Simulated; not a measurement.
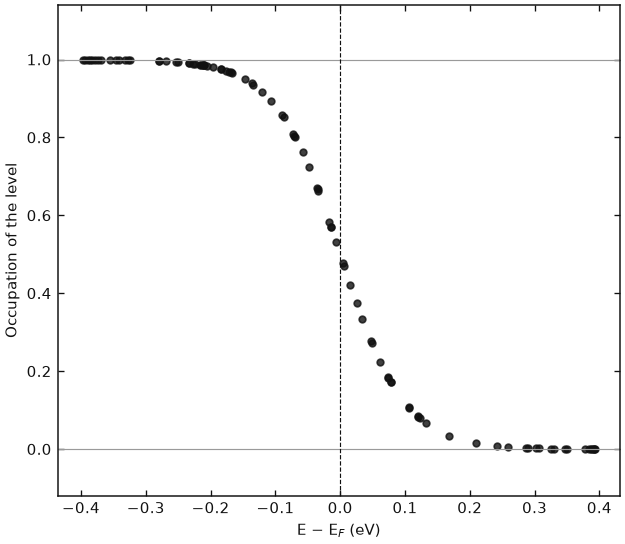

Occupations of the one-electron levels of the k mesh against their energy, from a run on Ca, space group P4/mmm, 1 atom in the cell, cell charge −4 e, with the program.

Which smearing scheme was used (Fermi-Dirac, Gaussian, Methfessel-Paxton or cold), and about what width?

Answer. Fermi-Dirac smearing with a width of 0.05 eV. The occupations stay between 0 and 1 and have long exponential tails; the slope at the Fermi level is 1/(4 × width).

Time and hardware: the run behind this took 9.5 s (wall time) on one thread of Arm Neoverse V2, with a peak memory of 0.36 GiB. The host was shared, and the program was a development build.
